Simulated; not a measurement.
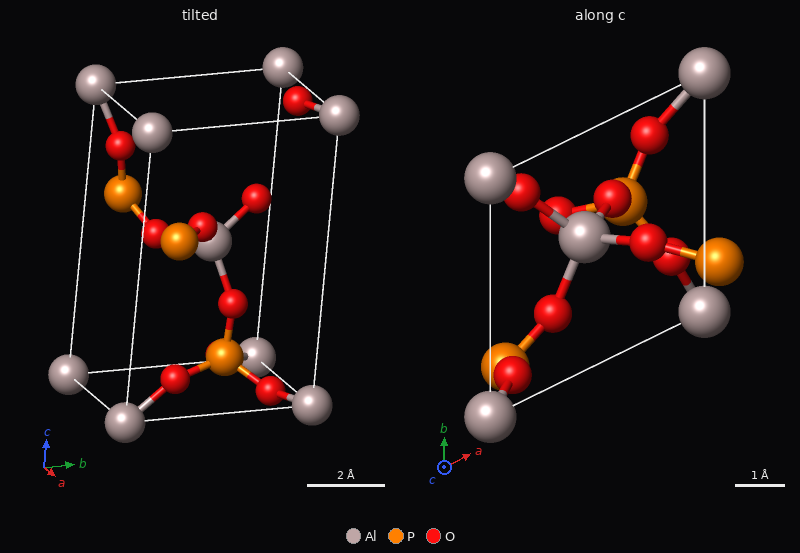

Shown here is a ball-and-stick view of the crystal, taken slightly off an axis and along the c axis. The wireframe shows the unit cell.

AlPO4, a = 5.07 Å, b = 5.07 Å, c = 8.84 Å, α = 73.92°, β = 73.93°, γ = 61.10°.

Run with an electronic-structure code, DFT, PBEsol, plane waves, PAW and these settings: an energy cutoff of 420 eV, k-points about 0.39 Å⁻¹ apart, Fermi-Dirac smearing of 0.05 eV, no spin polarisation.

Is the electronic structure metallic or gapped?

Answer. An insulator at this level, with a gap of 5.60 eV, indirect; the smallest direct gap is 5.63 eV.

It goes back to a structure type filled with these elements by a generator (whether the compound takes this form wasn't checked). The picture shows the end point of a geometry optimisation with the program, DFT, PBEsol, plane waves, PAW.

Timing: the PBEsol relaxation behind this (12 atoms in its input) took 7.6 min (wall time) on one NVIDIA H100 GPU, with 2 threads of AMD EPYC 7R13 (Zen 3). The host was shared with other jobs. The program was a development build.
